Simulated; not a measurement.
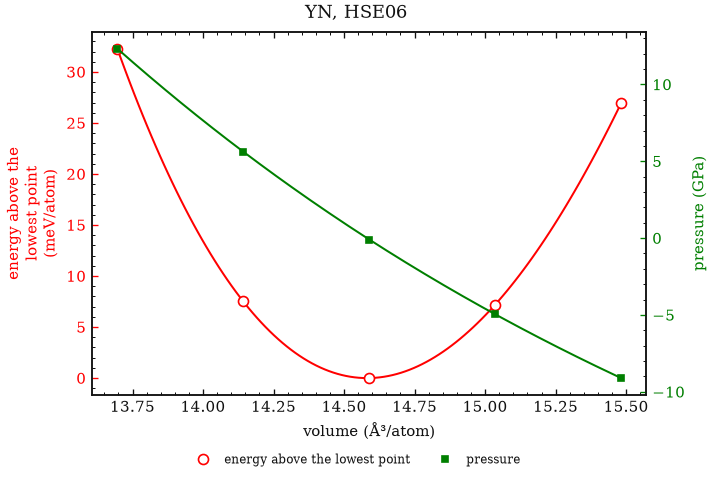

**Figure.** Energy above the lowest point and pressure against volume for YN, space group Fm-3m (No. 225) (one of a set of cubic test structures, which need not be the stable phase).

A third-order Birch–Murnaghan fit gives V0 = 14.58 Å³/atom, B0 = 172 GPa and B′ = 4.2. The energy above the lowest point is 32.3 meV/atom at volume 13.70 Å³/atom and 27.0 meV/atom at 15.48 Å³/atom; the lowest computed point is at volume 14.59 Å³/atom (0.0 meV/atom). The pressure falls from 12.3 GPa at volume 13.70 Å³/atom to −9.1 GPa at 15.48 Å³/atom, and changes sign near 14.58 Å³/atom.

Computed with a development build: equation of state of a cubic crystal from periodic Kohn-Sham density functional theory without spin, third-order Birch-Murnaghan fit to the free energies; pressure corrected for the finite basis. Level: HSE06.

- structure type: rock salt
- atoms in cell: 2
- space group number: 225
- lattice centring: face-centred primitive
- k mesh: 4×4×4
- occupation method: Fermi–Dirac
- occupation width: 0.05 eV
- wave cutoff: 870 eV
- datasets: hand-made PAW
- density tolerance: 1e-10 eV
- bands: 12
- density cutoff ratio: 4
- search for lower states: default
- exchange singularity: regularized

Limits of the calculation: coarse k-mesh, values are not converged in k.
